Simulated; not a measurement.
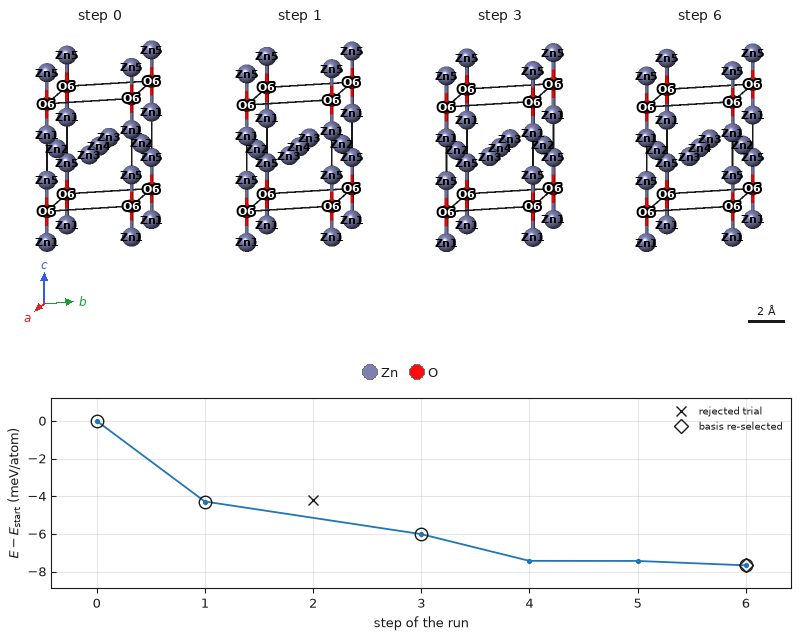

Frames of a relaxation of solid Zn₅O (a generated structure, set up in P6/mmm), marked on the history of the run. A ball-and-stick model of the cell of the calculation, seen slightly off an axis.

Computed with an electronic-structure code, DFT PBE, scalar-relativistic, plane waves, PAW. Set-up: plane-wave cutoff 420 eV; k-point mesh 12 × 12 × 6; occupations gaussian; smearing width 0.1 eV; no spin polarisation; cell and atoms relaxed; force threshold 0.01 eV/Å; at most 80 steps.

> Describe the path.

The largest moves relative to the cell, 0.048 Å, are those of Zn1 and Zn5. Zn1 goes along −c. O stays in place. The drawn cell changes at constant volume: a = b 4.990 → 5.064 Å (+1.5 %), c 6.199 → 6.022 Å (−2.9 %). The space group stays P6/mmm (No. 191). Over 4 accepted moves (6 points after the start) the energy falls by 7.7 meV per atom. Largest force component: 0.24 eV/Å at the start, 0.0018 eV/Å at the end. The pressure goes from 0.16 to 0.01 GPa. The line search rejected the trial step at point 2 of the run, counted from 0. The SCF was repeated once at an unchanged geometry on a basis and grid sized afresh for the cell, which shifted the energy by 0.2 meV per atom at most. Energy changes below include the shifts from bases selected anew. From step 0 to 1: Zn atoms move most (0.02 Å), energy −4.3 meV per atom. From step 1 to 3: Zn atoms move most (0.02 Å), volume +1.9 %, energy −1.7 meV per atom. From step 3 to 6: volume −1.7 %, energy −1.7 meV per atom.

Limits of the set-up: without a dispersion correction the spacing of layers or molecules that only dispersion holds together is unreliable.

The PBE cell relaxation behind this (6 atoms in its input) took 7 min of wall time on one thread of Intel Xeon at 2.5 GHz (Skylake/Cascade Lake), with a peak memory of 0.62 GiB. The command was `dft run input.yaml --threads 1 --pin off --max-ram 2560MiB --backend cpu --events-out ev --progress --plain --runs-dir out`. The host was shared, and the program was a development build.
